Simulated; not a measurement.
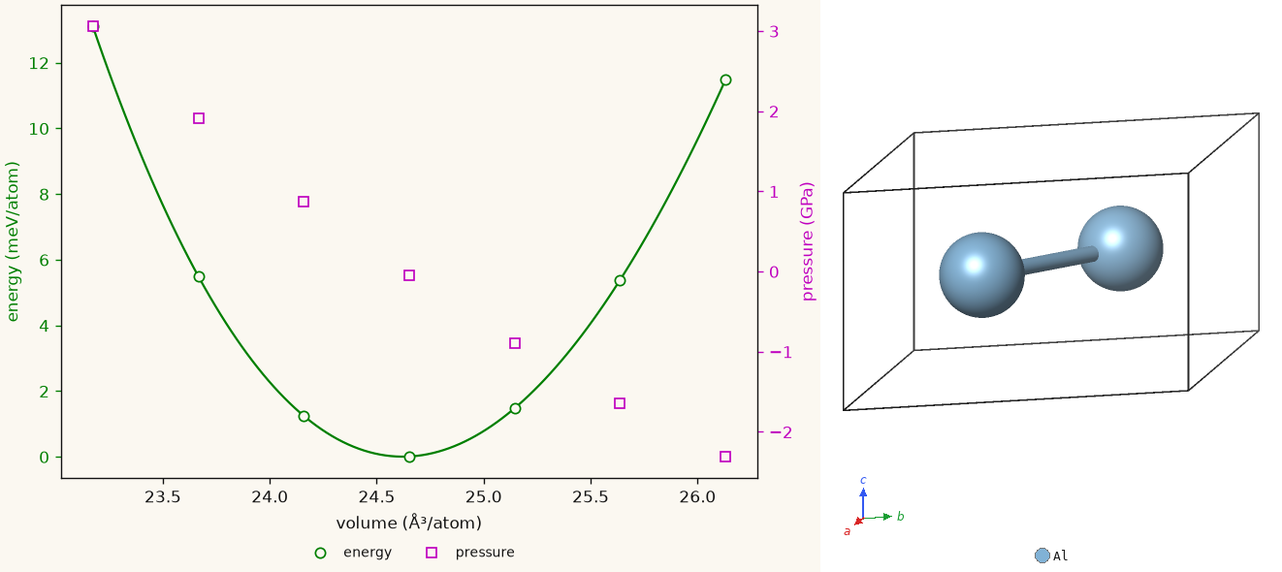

The figure shows the energy and pressure against volume for Al, space group P6/mmm (No. 191). The conventional cell is drawn beside the plot.

Starting cell:
```
CELL_PARAMETERS angstrom
4.54673 0.00000 0.00000
-2.27337 3.93758 0.00000
0.00000 0.00000 2.75393
ATOMIC_POSITIONS crystal
Al 0.33333 0.66667 0.50000
Al 0.66667 0.33333 0.50000
```

Calculation: plane-wave DFT, no spin polarisation; energies at scaled volumes of the given cell, shape and fractions fixed, counted from the fit's minimum, third-order Birch-Murnaghan fit. Level: PBE.

```csv
setting,value
k mesh,7×7×10
occupations,Fermi–Dirac
smearing width,0.05 eV
potentials,built-in PAW
wave cutoff,420 eV
density cutoff,1680 eV
```

Give the fitted equation-of-state parameters.

A third-order Birch–Murnaghan fit gives V0 = 24.62 Å³/atom, B0 = 44.2 GPa and B′ = 4.3.

How does the pressure vary with volume?

It falls from 3.06 GPa at volume 23.17 Å³/atom to −2.31 GPa at 26.13 Å³/atom, and changes sign near 24.63 Å³/atom.

Note: the atomic fractions, and in a volume scan the shape, are frozen while scaling, which makes layered, chain and framework solids too stiff.

A run of the PBE equation of state behind this (2 atoms in its input) took 5.7 s on one thread of Intel Xeon at 2.3 GHz. The host was shared with other jobs. The program was a development build.
